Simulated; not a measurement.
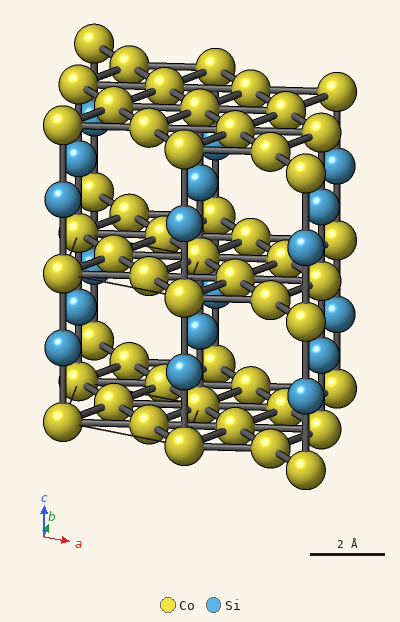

Figure 1. The input geometry (ball-and-stick view of the cell of the calculation, repeated 2 × 2 × 2, seen at an oblique angle). Near neighbours in the crystal (not all of them lie inside the picture): Co has 6 Co at 2.37 Å; Co has 6 Co at 2.37 Å and 2 Si at 2.11 Å; Si has 2 Co at 2.11 Å.

Co₃Si: single-point calculation (part 1 of 2)

Co₃Si (4 atoms in the cell), computed with DFT, PBE, dispersion d4, plane waves, PAW, Ueff = 8 eV on Co d.

The structure was made by a generator, so it may or may not be a known phase. The run did not end well.

**What the program printed**
```
Co: projections on atomic orbitals take those of the free atom [Ne] 3s2 3p6 3d7 4s2, of charge +0.00 (hamiltonian.pseudopotentials.projection_atoms); the dataset's partial waves leave at most 1.4e-6 of an orbital's norm unspanned inside its sphere
Si: projections on atomic orbitals take those of the free atom [Ne] 3s2 3p2, of charge +0.00 (hamiltonian.pseudopotentials.projection_atoms); the dataset's partial waves leave at most 6.1e-8 of an orbital's norm unspanned inside its sphere
Engine: dft, x86_64-unknown-linux-gnu
Pseudopotentials: kind: paw
Pseudopotential: Co, paw, valence charge 17, recommended cutoff 420 eV (normal), Co.paw
Pseudopotential: Si, paw, valence charge 4, recommended cutoff 420 eV (normal), Si.paw
Functional definition: PBE
  parameter kappa = 0.804
  parameter beta = 0.06672455060314922
  exchange = pbe_x(kappa = kappa, mu = beta*pi^2/3)
  correlation = pbe_c(beta = beta)
Crystal: 4 atoms, lattice volume = 61.431 Å³
Basis set: ecut = 420 eV, 1191 PW (Γ), exchange–correlation on 60×60×60 points (8 copies of the dense FFT grid, shifted against one another)
Bands: 36, of which v1, the nominal top of the filled ones, is band 28 counted from 1 (27 counted from 0)
Symmetry: 24 space group operations
Space group: P6/mmm (ITA 191), of the structure as read, at distance tolerance 3.9e-5 Å
Magnetic group: BNS 191.233 (UNI 1463), of the structure as read, at distance tolerance 3.9e-5 Å
k-points: 133 of 1728
Non-local potential: Co, projectors of the file, l = 0: 3, l = 1: 2, l = 2: 3, l = 3: 1
Non-local potential: Si, projectors of the file, l = 0: 2, l = 1: 2, l = 2: 2
PAW form: soft (Blöchl's): semilocal exchange-correlation on the pseudo side does not see the compensation charge
PAW one-centre angular grid: Co, 590 points (default); XC on 64 Gauss nodes
PAW one-centre angular grid: Si, 110 points (default); XC on 64 Gauss nodes
Initial density: superposition of atomic densities (chi_scale 0.1, normalization cell)
Starting moments: Σ|m| = 4.08 μB on 3 of 4 sites
Initial wavefunctions: pseudopotential atomic-orbital guess
Functional: x = pbe(κ = 0.804, μ = 0.2195149727645171), c = pbe(β = 0.06672455060314922)
SCF iter   1: F=—  HF=-15998.537823 eV  |F-HF|=—  |Δ(HF+E_count)|=         —  Δρ=1.10e-1 (↑1.03e-1 ↓1.10e-1)  dr2=2.36e1  dr2_m=2.14e0  M=3.846 μB ∫|m|=4.285 μB  β_m=0.30  ethr=3.10e-3  ⟨swp⟩=5.8  Hψ=36668  notcnv=0  defer=8
preconditioner: auto → Kerker (q_TF=auto, 2.678 Å⁻¹)  [metal: Δε(μ)=0.001 eV  Ē_g=7.997 eV  σ=0.100 eV  W_gap=0.00  n_scr=20 (ndim 8)  ℏωp=26.4 eV  f_vac=0.000  D(μ)=6.16/eV (n_scr^D=70)]
spin=Collinear: Kerker preconditioning applied to the charge; magnetization (m = ρ↑ − ρ↓) channel mixes plain (no charge-response kernel on spin).
SCF iter   2: F=—  HF=-15997.630411 eV  |F-HF|=—  |Δ(HF+E_count)|=   9.07e-1  Δρ=6.28e-2 (↑6.28e-2 ↓5.26e-2)  dr2=5.08e0  dr2_m=1.18e0  M=4.344 μB ∫|m|=4.922 μB  β_m=1.00  ethr=3.10e-3  ⟨swp⟩=3.0  Hψ=21471  notcnv=0  defer=583
SCF iter   3: F=—  HF=-15997.638323 eV  |F-HF|=—  |Δ(HF+E_count)|=   7.91e-3  Δρ=5.79e-2 (↑2.41e-2 ↓5.79e-2)  dr2=5.18e0  dr2_m=4.29e-1  M=4.483 μB ∫|m|=5.293 μB  β_m=0.30  ethr=3.10e-3  ⟨swp⟩=2.3  Hψ=16577  notcnv=0  defer=661
SCF iter   4: F=—  HF=-15998.025888 eV  |F-HF|=—  |Δ(HF+E_count)|=   3.88e-1  Δρ=3.63e-2 (↑2.33e-2 ↓3.63e-2)  dr2=1.35e0  dr2_m=2.17e-1  M=4.710 μB ∫|m|=5.436 μB  β_m=1.00  ethr=3.10e-3  ⟨swp⟩=2.2  Hψ=13744  notcnv=0  defer=643
SCF iter   5: F=—  HF=-15999.190398 eV  |F-HF|=—  |Δ(HF+E_count)|=    1.16e0  Δρ=3.67e-2 (↑1.48e-2 ↓3.67e-2)  dr2=7.63e-1  dr2_m=2.32e-1  M=5.403 μB ∫|m|=5.864 μB  β_m=1.00  ethr=2.45e-3  ⟨swp⟩=2.6  Hψ=16021  notcnv=0  defer=647
SCF iter   6: F=—  HF=-16000.473506 eV  |F-HF|=—  |Δ(HF+E_count)|=    1.28e0  Δρ=1.56e-2 (↑7.51e-3 ↓1.56e-2)  dr2=1.94e-1  dr2_m=3.00e-2  M=5.263 μB ∫|m|=5.776 μB  β_m=0.30  ethr=1.39e-3  ⟨swp⟩=2.1  Hψ=13015  notcnv=0  defer=615
SCF iter   7: F=—  HF=-16001.318704 eV  |F-HF|=—  |Δ(HF+E_count)|=   8.45e-1  Δρ=1.15e-2 (↑1.15e-2 ↓6.52e-3)  dr2=3.45e-2  dr2_m=1.60e-2  M=5.244 μB ∫|m|=5.824 μB  β_m=0.30  ethr=3.52e-4  ⟨swp⟩=2.3  Hψ=18869  notcnv=0  defer=571
Mixer restart at iter 7: flushing history
spin-set hold released at iteration 7 (site moments contracting): the magnetisation degrees of freedom join the quasi-Newton model from the next iteration; the mixer history was flushed
SCF iter   8: F=—  HF=-16001.804915 eV  |F-HF|=—  |Δ(HF+E_count)|=   4.86e-1  Δρ=9.36e-3 (↑8.83e-3 ↓9.36e-3)  dr2=4.66e-2  dr2_m=1.94e-2  M=5.225 μB ∫|m|=5.816 μB  β_m=0.65  ethr=6.28e-5  ⟨swp⟩=2.4  Hψ=17556  notcnv=0  defer=530
SCF iter   9: F=—  HF=-16002.529833 eV  |F-HF|=—  |Δ(HF+E_count)|=   7.25e-1  Δρ=2.14e-2 (↑9.50e-3 ↓2.14e-2)  dr2=2.79e-1  dr2_m=5.26e-2  M=5.265 μB ∫|m|=5.859 μB  β_m=0.64  ethr=6.28e-5  ⟨swp⟩=2.6  Hψ=19765  notcnv=0  defer=515
SCF iter  10: F=—  HF=-16002.538425 eV  |F-HF|=—  |Δ(HF+E_count)|=   8.59e-3  Δρ=9.46e-3 (↑9.41e-3 ↓9.46e-3)  dr2=7.65e-2  dr2_m=1.33e-2  M=5.245 μB ∫|m|=5.808 μB  β_m=0.74  ethr=6.28e-5  ⟨swp⟩=2.4  Hψ=20251  notcnv=0  defer=515
SCF iter  11: F=—  HF=-16002.608666 eV  |F-HF|=—  |Δ(HF+E_count)|=   7.02e-2  Δρ=2.10e-2 (↑5.57e-3 ↓2.10e-2)  dr2=2.81e-1  dr2_m=4.12e-2  M=5.315 μB ∫|m|=5.858 μB  β_m=0.62  ethr=6.28e-5  ⟨swp⟩=2.1  Hψ=18710  notcnv=0  defer=513  recentre
SCF iter  12: F=—  HF=-16002.616112 eV  |F-HF|=—  |Δ(HF+E_count)|=   7.45e-3  Δρ=8.94e-3 (↑5.89e-3 ↓8.94e-3)  dr2=3.43e-2  dr2_m=1.57e-2  M=5.349 μB ∫|m|=5.869 μB  β_m=0.24  ethr=6.28e-5  ⟨swp⟩=2.1  Hψ=19857  notcnv=0  defer=507
SCF iter  13: F=—  HF=-16002.655937 eV  |F-HF|=—  |Δ(HF+E_count)|=   3.98e-2  Δρ=7.09e-3 (↑4.15e-3 ↓7.09e-3)  dr2=1.67e-2  dr2_m=1.14e-2  M=5.427 μB ∫|m|=5.890 μB  β_m=0.27  ethr=6.23e-5  ⟨swp⟩=2.1  Hψ=16602  notcnv=0  defer=508
SCF iter  14: F=—  HF=-16002.802976 eV  |F-HF|=—  |Δ(HF+E_count)|=   1.47e-1  Δρ=1.90e-2 (↑3.78e-3 ↓1.90e-2)  dr2=2.19e-1  dr2_m=6.21e-2  M=5.791 μB ∫|m|=6.069 μB  β_m=0.47  ethr=3.04e-5  ⟨swp⟩=2.1  Hψ=19138  notcnv=0  defer=517  recentre
SCF iter  15: F=—  HF=-16002.818356 eV  |F-HF|=—  |Δ(HF+E_count)|=   1.54e-2  Δρ=1.89e-2 (↑3.83e-3 ↓1.89e-2)  dr2=2.42e-1  dr2_m=5.79e-2  M=5.789 μB ∫|m|=6.069 μB  β_m=0.31  ethr=3.04e-5  ⟨swp⟩=1.7  Hψ=11649  notcnv=0  defer=503
SCF iter  16: F=—  HF=-16002.860589 eV  |F-HF|=—  |Δ(HF+E_count)|=   4.22e-2  Δρ=1.83e-2 (↑4.20e-3 ↓1.83e-2)  dr2=2.55e-1  dr2_m=5.24e-2  M=5.833 μB ∫|m|=6.095 μB  β_m=0.32  ethr=3.04e-5  ⟨swp⟩=1.9  Hψ=11488  notcnv=0  defer=503
SCF iter  17: F=—  HF=-16002.793978 eV  |F-HF|=—  |Δ(HF+E_count)|=   6.66e-2  Δρ=1.83e-2 (↑3.94e-3 ↓1.83e-2)  dr2=2.20e-1  dr2_m=5.23e-2  M=5.756 μB ∫|m|=6.051 μB  β_m=0.66  ethr=3.04e-5  ⟨swp⟩=1.8  Hψ=14970  notcnv=0  defer=503
SCF iter  18: F=—  HF=-16002.739433 eV  |F-HF|=—  |Δ(HF+E_count)|=   5.45e-2  Δρ=1.72e-2 (↑3.12e-3 ↓1.72e-2)  dr2=1.68e-1  dr2_m=4.81e-2  M=5.663 μB ∫|m|=5.998 μB  β_m=0.49  ethr=3.04e-5  ⟨swp⟩=1.9  Hψ=13967  notcnv=0  defer=503
SCF iter  19: F=—  HF=-16002.770505 eV  |F-HF|=—  |Δ(HF+E_count)|=   3.11e-2  Δρ=1.80e-2 (↑3.21e-3 ↓1.80e-2)  dr2=1.75e-1  dr2_m=5.31e-2  M=5.727 μB ∫|m|=6.031 μB  β_m=0.10  ethr=3.04e-5  ⟨swp⟩=1.7  Hψ=11578  notcnv=0  defer=502
SCF iter  20: F=—  HF=-16002.743824 eV  |F-HF|=—  |Δ(HF+E_count)|=   2.67e-2  Δρ=1.70e-2 (↑3.12e-3 ↓1.70e-2)  dr2=1.34e-1  dr2_m=4.88e-2  M=5.681 μB ∫|m|=6.009 μB  β_m=0.15  ethr=3.04e-5  ⟨swp⟩=1.7  Hψ=10541  notcnv=0  defer=501
SCF iter  21: F=—  HF=-16002.695203 eV  |F-HF|=—  |Δ(HF+E_count)|=   4.86e-2  Δρ=1.34e-2 (↑1.55e-3 ↓1.34e-2)  dr2=7.77e-2  dr2_m=2.82e-2  M=5.555 μB ∫|m|=5.939 μB  β_m=0.74  ethr=3.04e-5  ⟨swp⟩=2.0  Hψ=14734  notcnv=0  defer=501
SCF iter  22: F=—  HF=-16002.649346 eV  |F-HF|=—  |Δ(HF+E_count)|=   4.59e-2  Δρ=9.15e-3 (↑1.64e-3 ↓9.15e-3)  dr2=3.70e-2  dr2_m=1.38e-2  M=5.399 μB ∫|m|=5.872 μB  β_m=0.87  ethr=3.04e-5  ⟨swp⟩=2.2  Hψ=17245  notcnv=0  defer=499
SCF iter  23: F=—  HF=-16002.622756 eV  |F-HF|=—  |Δ(HF+E_count)|=   2.66e-2  Δρ=1.09e-2 (↑1.54e-3 ↓1.09e-2)  dr2=5.72e-2  dr2_m=1.86e-2  M=5.351 μB ∫|m|=5.854 μB  β_m=0.94  ethr=3.04e-5  ⟨swp⟩=1.9  Hψ=14196  notcnv=0  defer=500
SCF iter  24: F=—  HF=-16002.599856 eV  |F-HF|=—  |Δ(HF+E_count)|=   2.29e-2  Δρ=1.12e-2 (↑1.73e-3 ↓1.12e-2)  dr2=5.83e-2  dr2_m=2.02e-2  M=5.315 μB ∫|m|=5.839 μB  β_m=0.50  ethr=3.04e-5  ⟨swp⟩=1.6  Hψ=10808  notcnv=0  defer=501
SCF iter  25: F=—  HF=-16002.564071 eV  |F-HF|=—  |Δ(HF+E_count)|=   3.58e-2  Δρ=1.28e-2 (↑2.11e-3 ↓1.28e-2)  dr2=8.52e-2  dr2_m=2.45e-2  M=5.283 μB ∫|m|=5.824 μB  β_m=0.11  ethr=3.04e-5  ⟨swp⟩=1.9  Hψ=14302  notcnv=0  defer=497
SCF iter  26: F=—  HF=-16002.597217 eV  |F-HF|=—  |Δ(HF+E_count)|=   3.31e-2  Δρ=1.29e-2 (↑2.45e-3 ↓1.29e-2)  dr2=1.03e-1  dr2_m=2.62e-2  M=5.307 μB ∫|m|=5.845 μB  β_m=0.14  ethr=3.04e-5  ⟨swp⟩=1.9  Hψ=13941  notcnv=0  defer=495
SCF iter  27: F=—  HF=-16002.644470 eV  |F-HF|=—  |Δ(HF+E_count)|=   4.73e-2  Δρ=1.13e-2 (↑2.16e-3 ↓1.13e-2)  dr2=7.16e-2  dr2_m=2.11e-2  M=5.388 μB ∫|m|=5.870 μB  β_m=0.06  ethr=3.04e-5  ⟨swp⟩=2.1  Hψ=15709  notcnv=0  defer=496
SCF iter  28: F=—  HF=-16002.776457 eV  |F-HF|=—  |Δ(HF+E_count)|=   1.32e-1  Δρ=2.03e-2 (↑3.83e-3 ↓2.03e-2)  dr2=2.38e-1  dr2_m=6.70e-2  M=5.736 μB ∫|m|=6.038 μB  β_m=0.23  ethr=3.04e-5  ⟨swp⟩=2.2  Hψ=19302  notcnv=0  defer=498  recentre
SCF iter  29: F=—  HF=-16002.846303 eV  |F-HF|=—  |Δ(HF+E_count)|=   6.98e-2  Δρ=1.95e-2 (↑3.90e-3 ↓1.95e-2)  dr2=2.46e-1  dr2_m=6.08e-2  M=5.823 μB ∫|m|=6.088 μB  β_m=0.62  ethr=3.04e-5  ⟨swp⟩=1.9  Hψ=15624  notcnv=0  defer=499
SCF iter  30: F=—  HF=-16002.655222 eV  |F-HF|=—  |Δ(HF+E_count)|=   1.91e-1  Δρ=1.07e-2 (↑1.93e-3 ↓1.07e-2)  dr2=6.15e-2  dr2_m=1.83e-2  M=5.414 μB ∫|m|=5.880 μB  β_m=0.43  ethr=3.04e-5  ⟨swp⟩=2.6  Hψ=20368  notcnv=0  defer=492
SCF iter  31: F=—  HF=-16002.644081 eV  |F-HF|=—  |Δ(HF+E_count)|=   1.11e-2  Δρ=1.06e-2 (↑2.04e-3 ↓1.06e-2)  dr2=6.34e-2  dr2_m=1.82e-2  M=5.387 μB ∫|m|=5.871 μB  β_m=0.29  ethr=3.04e-5  ⟨swp⟩=1.0  Hψ=11182  notcnv=0  defer=488
SCF iter  32: F=—  HF=-16002.727823 eV  |F-HF|=—  |Δ(HF+E_count)|=   8.37e-2  Δρ=1.69e-2 (↑3.12e-3 ↓1.69e-2)  dr2=1.53e-1  dr2_m=4.67e-2  M=5.635 μB ∫|m|=5.982 μB  β_m=0.43  ethr=3.04e-5  ⟨swp⟩=2.2  Hψ=17636  notcnv=0  defer=488  recentre
SCF iter  33: F=—  HF=-16002.579982 eV  |F-HF|=—  |Δ(HF+E_count)|=   1.48e-1  Δρ=1.26e-2 (↑2.37e-3 ↓1.26e-2)  dr2=9.28e-2  dr2_m=2.46e-2  M=5.293 μB ∫|m|=5.835 μB  β_m=0.09  ethr=3.04e-5  ⟨swp⟩=2.2  Hψ=20189  notcnv=0  defer=493
SCF iter  34: F=—  HF=-16002.617802 eV  |F-HF|=—  |Δ(HF+E_count)|=   3.78e-2  Δρ=1.12e-2 (↑2.19e-3 ↓1.12e-2)  dr2=7.29e-2  dr2_m=1.99e-2  M=5.341 μB ∫|m|=5.853 μB  β_m=0.15  ethr=3.04e-5  ⟨swp⟩=1.8  Hψ=14543  notcnv=0  defer=492
SCF iter  35: F=—  HF=-16002.670403 eV  |F-HF|=—  |Δ(HF+E_count)|=   5.26e-2  Δρ=1.17e-2 (↑2.20e-3 ↓1.17e-2)  dr2=7.74e-2  dr2_m=2.21e-2  M=5.458 μB ∫|m|=5.899 μB  β_m=0.10  ethr=3.04e-5  ⟨swp⟩=2.1  Hψ=16333  notcnv=0  defer=491
SCF iter  36: F=—  HF=-16002.737108 eV  |F-HF|=—  |Δ(HF+E_count)|=   6.67e-2  Δρ=1.79e-2 (↑3.48e-3 ↓1.79e-2)  dr2=1.84e-1  dr2_m=5.19e-2  M=5.657 μB ∫|m|=5.996 μB  β_m=0.26  ethr=3.04e-5  ⟨swp⟩=2.1  Hψ=17087  notcnv=0  defer=492  recentre
SCF iter  37: F=—  HF=-16002.671341 eV  |F-HF|=—  |Δ(HF+E_count)|=   6.58e-2  Δρ=1.19e-2 (↑2.23e-3 ↓1.19e-2)  dr2=7.96e-2  dr2_m=2.24e-2  M=5.462 μB ∫|m|=5.901 μB  β_m=0.51  ethr=3.04e-5  ⟨swp⟩=2.1  Hψ=15724  notcnv=0  defer=492
SCF iter  38: F=—  HF=-16002.642789 eV  |F-HF|=—  |Δ(HF+E_count)|=   2.86e-2  Δρ=1.09e-2 (↑2.09e-3 ↓1.09e-2)  dr2=7.19e-2  dr2_m=1.86e-2  M=5.384 μB ∫|m|=5.871 μB  β_m=0.07  ethr=3.04e-5  ⟨swp⟩=1.8  Hψ=13395  notcnv=0  defer=490
SCF iter  39: F=—  HF=-16002.666648 eV  |F-HF|=—  |Δ(HF+E_count)|=   2.39e-2  Δρ=1.15e-2 (↑2.23e-3 ↓1.15e-2)  dr2=8.06e-2  dr2_m=2.08e-2  M=5.444 μB ∫|m|=5.895 μB  β_m=0.55  ethr=3.04e-5  ⟨swp⟩=1.9  Hψ=11837  notcnv=0  defer=489
SCF iter  40: F=—  HF=-16002.657056 eV  |F-HF|=—  |Δ(HF+E_count)|=   9.59e-3  Δρ=1.11e-2 (↑2.19e-3 ↓1.11e-2)  dr2=7.39e-2  dr2_m=1.92e-2  M=5.417 μB ∫|m|=5.883 μB  β_m=0.33  ethr=3.04e-5  ⟨swp⟩=1.0  Hψ=9724  notcnv=0  defer=489
SCF iter  41: F=—  HF=-16002.625327 eV  |F-HF|=—  |Δ(HF+E_count)|=   3.17e-2  Δρ=1.11e-2 (↑2.17e-3 ↓1.11e-2)  dr2=7.49e-2  dr2_m=1.92e-2  M=5.352 μB ∫|m|=5.859 μB  β_m=0.22  ethr=3.04e-5  ⟨swp⟩=2.0  Hψ=13934  notcnv=0  defer=489
SCF iter  42: F=—  HF=-16002.590337 eV  |F-HF|=—  |Δ(HF+E_count)|=   3.50e-2  Δρ=1.23e-2 (↑2.26e-3 ↓1.23e-2)  dr2=8.75e-2  dr2_m=2.32e-2  M=5.303 μB ∫|m|=5.836 μB  β_m=0.15  ethr=3.04e-5  ⟨swp⟩=1.7  Hψ=14420  notcnv=0  defer=498
SCF iter  43: F=—  HF=-16002.623458 eV  |F-HF|=—  |Δ(HF+E_count)|=   3.31e-2  Δρ=1.13e-2 (↑2.09e-3 ↓1.13e-2)  dr2=7.39e-2  dr2_m=1.97e-2  M=5.350 μB ∫|m|=5.856 μB  β_m=0.03  ethr=3.04e-5  ⟨swp⟩=2.0  Hψ=13927  notcnv=0  defer=500
SCF iter  44: F=—  HF=-16002.655159 eV  |F-HF|=—  |Δ(HF+E_count)|=   3.17e-2  Δρ=1.19e-2 (↑2.43e-3 ↓1.19e-2)  dr2=9.29e-2  dr2_m=2.19e-2  M=5.414 μB ∫|m|=5.885 μB  β_m=0.08  ethr=3.04e-5  ⟨swp⟩=1.8  Hψ=13829  notcnv=0  defer=499
SCF iter  45: F=—  HF=-16002.704359 eV  |F-HF|=—  |Δ(HF+E_count)|=   4.92e-2  Δρ=1.54e-2 (↑3.09e-3 ↓1.54e-2)  dr2=1.45e-1  dr2_m=3.73e-2  M=5.568 μB ∫|m|=5.952 μB  β_m=0.04  ethr=3.04e-5  ⟨swp⟩=2.1  Hψ=15984  notcnv=0  defer=495
SCF iter  46: F=—  HF=-16002.649713 eV  |F-HF|=—  |Δ(HF+E_count)|=   5.46e-2  Δρ=1.06e-2 (↑1.98e-3 ↓1.06e-2)  dr2=6.56e-2  dr2_m=1.80e-2  M=5.398 μB ∫|m|=5.876 μB  β_m=0.06  ethr=3.04e-5  ⟨swp⟩=1.9  Hψ=15725  notcnv=0  defer=489
SCF iter  47: F=—  HF=-16002.729762 eV  |F-HF|=—  |Δ(HF+E_count)|=   8.00e-2  Δρ=1.75e-2 (↑3.36e-3 ↓1.75e-2)  dr2=1.79e-1  dr2_m=4.86e-2  M=5.639 μB ∫|m|=5.987 μB  β_m=0.04  ethr=3.04e-5  ⟨swp⟩=2.1  Hψ=17232  notcnv=0  defer=490  recentre
SCF iter  48: F=—  HF=-16002.646428 eV  |F-HF|=—  |Δ(HF+E_count)|=   8.33e-2  Δρ=1.09e-2 (↑2.08e-3 ↓1.09e-2)  dr2=6.98e-2  dr2_m=1.88e-2  M=5.392 μB ∫|m|=5.873 μB  β_m=0.04  ethr=3.04e-5  ⟨swp⟩=2.0  Hψ=18367  notcnv=0  defer=491
SCF iter  49: F=—  HF=-16002.639012 eV  |F-HF|=—  |Δ(HF+E_count)|=   7.42e-3  Δρ=1.09e-2 (↑2.10e-3 ↓1.09e-2)  dr2=7.05e-2  dr2_m=1.89e-2  M=5.378 μB ∫|m|=5.868 μB  β_m=0.03  ethr=3.04e-5  ⟨swp⟩=1.0  Hψ=10091  notcnv=0  defer=489
```

Cost: the run behind this (4 atoms in its input) was stopped at its time limit after 4.6 min of wall time on one thread of Intel Xeon Platinum 8259CL (Skylake/Cascade Lake), with a peak memory of 1.1 GiB. The command was `dft run input.yaml --threads 1 --pin off --max-ram 2560MiB --backend cpu --events-out ev --progress --plain --runs-dir out`. The host was shared, so the time is rough. The program was a development build.
